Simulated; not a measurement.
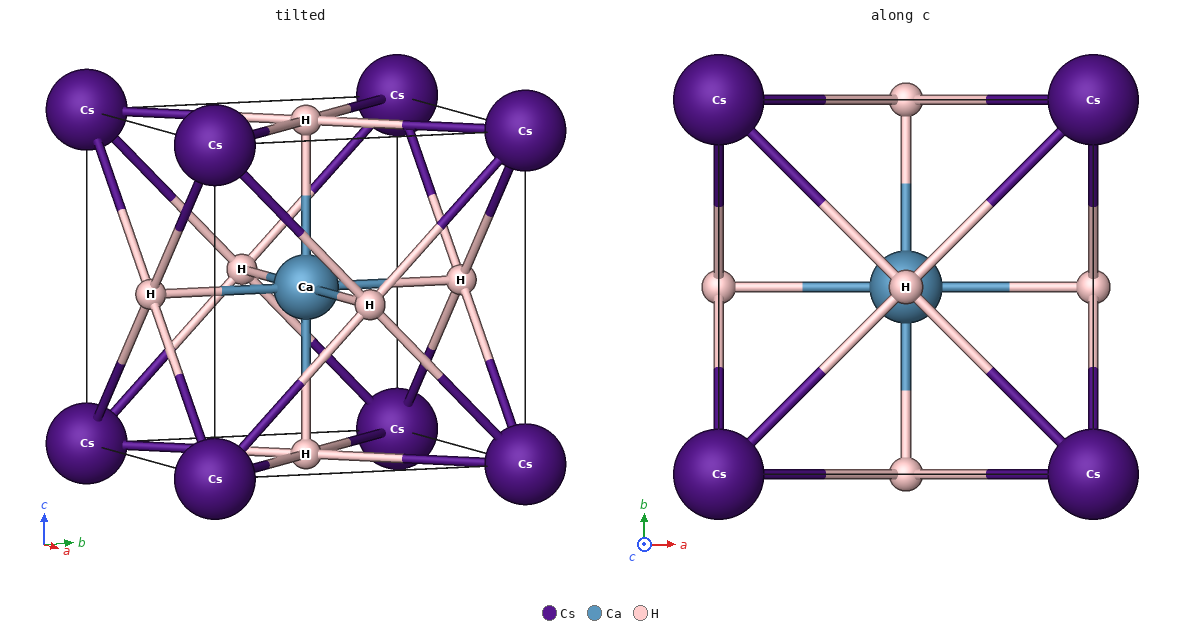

A ball-and-stick rendering, viewed slightly off an axis and along the c axis. The frame is the conventional unit cell; atoms at its boundary are shown with their periodic copies. Cell: a = 4.51 Å, b = 4.51 Å, c = 4.51 Å, α = 90.00°, β = 90.00°, γ = 90.00°.

The geometry is that of a generated cell, made by putting these elements into a known structure type (the compound may or may not exist in this form), without relaxation. A calculation with the program used it as input.

### Summary of the structure:

The formula is CsCaH3. Its lattice is primitive cubic, its space group Pm-3m (No. 221). Among the common structure types it is cubic perovskite. The cell holds 5 atoms (1 Cs, 1 Ca, 3 H), Z = 1. About every Cs there are twelve H in a cuboctahedral arrangement at about 3.2 Å. Ca is linked to six H in an octahedral arrangement at about 2.3 Å. The H atoms are each bonded to four Cs and two Ca in a distorted octahedral arrangement (about 3.2 Å to Cs, 2.3 Å to Ca). The bonds build a three-dimensional framework.

Calculation details: DFT, PAW plane waves, PBE; E_cut = 420 eV, a 6×6×6 grid in reciprocal space, cold smearing of 0.076 eV, no spin polarisation.

### What is the electronic character?

An insulator at this level, with a gap of 3.06 eV on the k-mesh.

### How are the electrons shared out in a Bader analysis?

Cs +0.71 e; Ca +1.46 e; H -0.72 e.

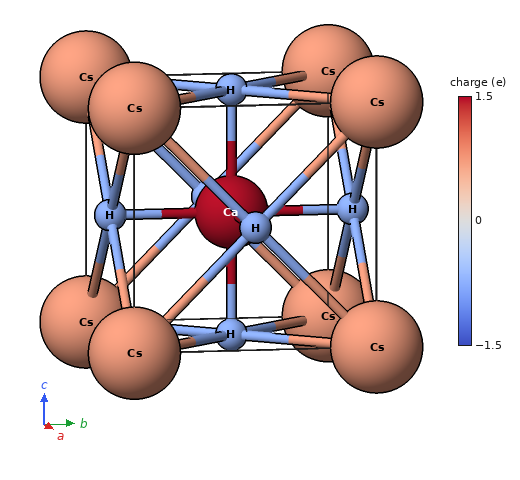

The atoms coloured by those charges. The run's cell of 5 atoms is drawn.

### Are forces and stress small enough to call this relaxed?

No. All forces vanish to within 0.01 eV/Å. The pressure is 2.0 GPa, so the cell would expand.

The run behind this (5 atoms in its input) needed 84 s of wall time on one thread (processor not recorded). The program was a development build.
